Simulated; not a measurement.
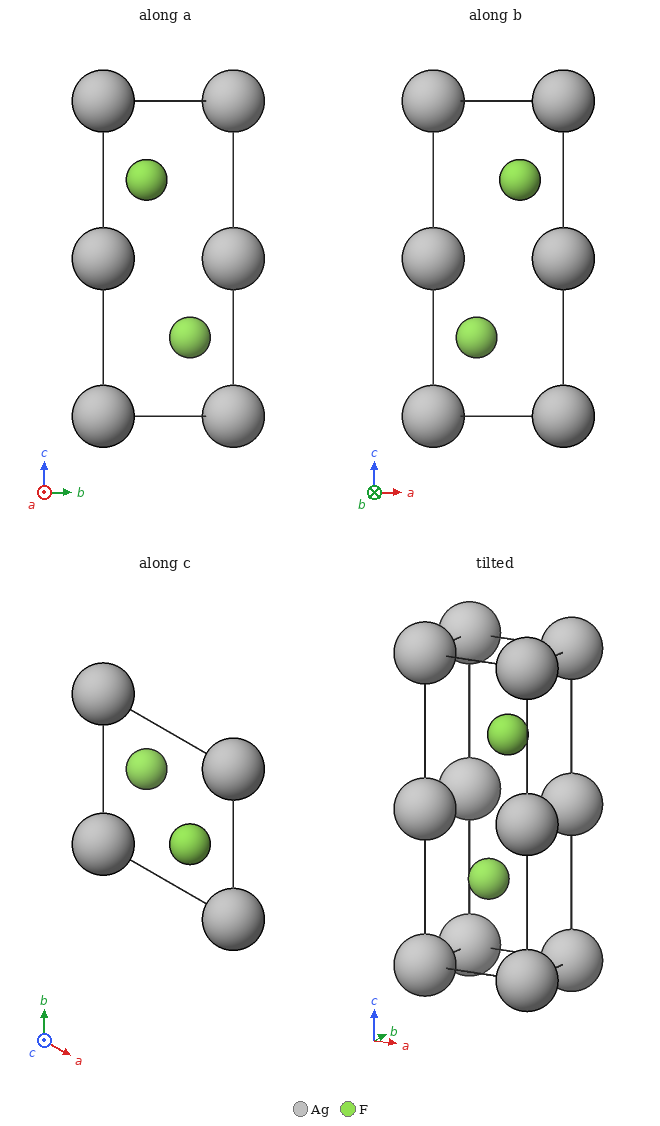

The image is a spheres-only drawing of a crystal, viewed along the a axis, along the b axis, along the c axis and slightly off an axis. The frame is the conventional unit cell; atoms at its boundary are shown with their periodic copies.

Lattice parameters: a = 3.161 Å, b = 3.161 Å, c = 6.632 Å, α = 90.00°, β = 90.00°, γ = 120.00°.

Question: Convert the drawing into a table of Wyckoff sites.

Answer: Space group P6_3/mmc (No. 194).
```
atom  site       x       y       z
  Ag    2a  0.0000  0.0000  0.0000
   F    2c  0.3333  0.6667  0.2500
```

It goes back to a structure type filled with these elements by a generator (whether the compound takes this form wasn't checked). Earlier steps of the study may have refined or changed the cell and positions. It was the input of a calculation with the program.

The run behind this (4 atoms in its input) took 6.4 min on 2 threads of Intel Xeon at 2.5 GHz (Skylake/Cascade Lake), with a peak memory of 1.7 GiB. The host was shared with other jobs. The program was a development build.
